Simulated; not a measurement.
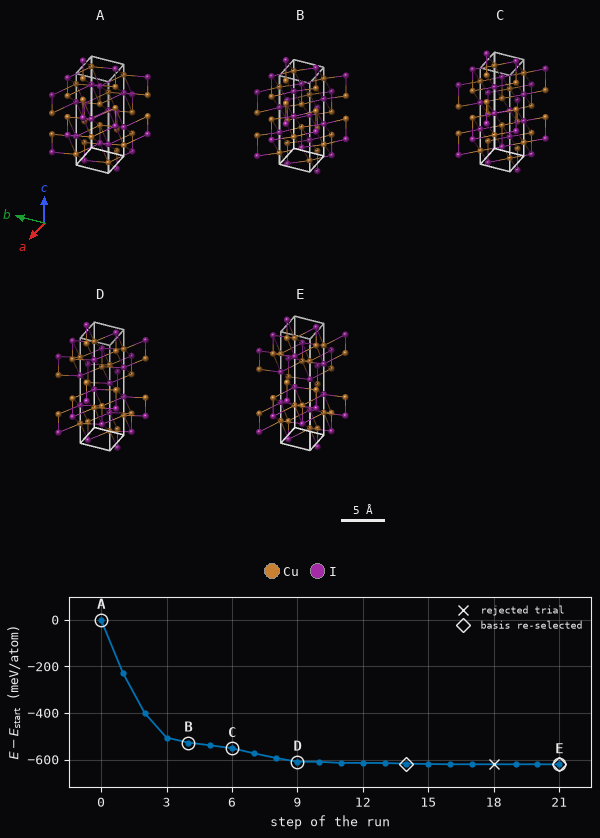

Frames of a relaxation of solid CuI (built on the HgF-139 type type), marked on the history of the run. Style: ball-and-stick. Shown: the conventional cell (2 times the calculation's cell), from a free direction. Lengths and directions refer to the drawn axes.

Method: DFT, PBEsol, plane waves, PAW.

Input
```yaml
crystal:
  lattice:
    - [-2.09096958, 2.09096958, 6.31213417]
    - [2.09096958, -2.09096958, 6.31213417]
    - [2.09096958, 2.09096958, -6.31213417]
  atoms:
    - { symbol: Cu, position: [0.88451596, 0.88451596, 0.0] }
    - { symbol: Cu, position: [0.11548404, 0.11548404, 0.0] }
    - { symbol: I, position: [0.6881518, 0.6881518, 0.0] }
    - { symbol: I, position: [0.3118482, 0.3118482, 0.0] }
kpoints:
  mp_grid: { grid: [8, 8, 8] }
hamiltonian:
  xc: pbesol
scf:
  occupations: { method: fermi_dirac, width: 0.03 }
relax:
  f_tol: 0.01
  cell: {}
  max_steps: 120
```

Launched with:
```bash
dft run input.yaml --threads 2 --pin off --max-ram 2211MiB --backend cpu --events-out ev --progress --plain --runs-dir out
```

Describe the path.

The largest moves relative to the cell, 1.28 Å, are those of Cu1 and Cu2. Cu1 goes along −c. By element the largest moves are Cu 1.28 Å, I 0.80 Å. The drawn cell changes as follows: a = b 4.182 → 3.764 Å (−10.0 %), c 12.624 → 15.369 Å (+21.7 %); the volume changes by −1.4 %. Near-neighbour distances that change, for instance: I3–I4 3.344 → 4.392 Å, Cu1–I4 3.096 → 2.828 Å, Cu1–I3 2.479 → 2.539 Å. Bond angles that change, for instance: I3–Cu2–I4 72.8° → 109.8°, Cu1–I3–Cu2 107.2° → 70.2°, I3–Cu2–I3 145.5° → 140.5°. The space group stays I4/mmm (No. 139). Over 18 accepted moves (21 points after the start) the energy falls by 621 meV per atom. Largest force component: 2.9 eV/Å at the start, 0.00028 eV/Å at the end. The pressure goes from 0.16 to 0.00 GPa. The line search rejected the trial step at point 18 of the run, counted from 0. At 2 points the geometry stayed and the basis and grid were re-selected for the new cell (energy shift of 2.7 meV per atom at most each time). Cost: 5.5 min on 2 threads of Intel(R) Xeon(R) Processor @ 2.50GHz (Skylake/Cascade Lake), on a shared host, peak memory 0.58 GiB. Energy changes below include the shifts from bases selected anew. From step 0 to 4: I atoms move most (0.58 Å), volume −16.5 %, energy −527 meV per atom. From step 4 to 6: Cu atoms move most (0.15 Å), volume +4.1 %, energy −24.1 meV per atom. From step 6 to 9: Cu atoms move most (0.67 Å), volume +9.9 %, energy −58.1 meV per atom. From step 9 to 21: Cu atoms move most (0.20 Å), volume +3.1 %, energy −11.3 meV per atom.

```tsv
step	E − E(0), meV/atom	largest force component, eV/Å	pressure, GPa	volume, Å³/atom	note
0	0.00	2.8789	0.16	27.598	
1	-228.07	1.8244	-2.97	27.243	
2	-400.59	0.9756	-3.92	25.863	
3	-505.76	0.1755	-2.23	23.773	
4	-527.22	0.1393	-0.30	23.057	
5	-538.82	0.1752	0.07	23.313	
6	-551.27	0.2220	0.39	24.009	
7	-573.03	0.2657	0.09	25.017	
8	-592.93	0.2764	-0.50	25.973	
9	-609.34	0.3218	0.66	26.390	
10	-609.67	0.2549	-1.50	26.673	
11	-614.39	0.0533	-0.11	25.997	
12	-614.40	0.1063	0.18	26.187	
13	-614.93	0.0074	0.01	26.025	
14	-617.64	0.0113	0.27	26.025	same geometry, new basis
15	-619.18	0.0129	0.19	26.347	
16	-620.21	0.0095	0.04	26.856	
17	-620.30	0.0043	0.00	27.102	
18	-620.28	0.0176	0.13	27.127	rejected
19	-620.30	0.0002	0.01	27.140	
20	-620.29	0.0005	0.00	27.217	
21	-620.61	0.0003	0.00	27.217	same geometry, new basis
```

Limits of the set-up: without a dispersion correction the spacing of layers or molecules that only dispersion holds together is unreliable.
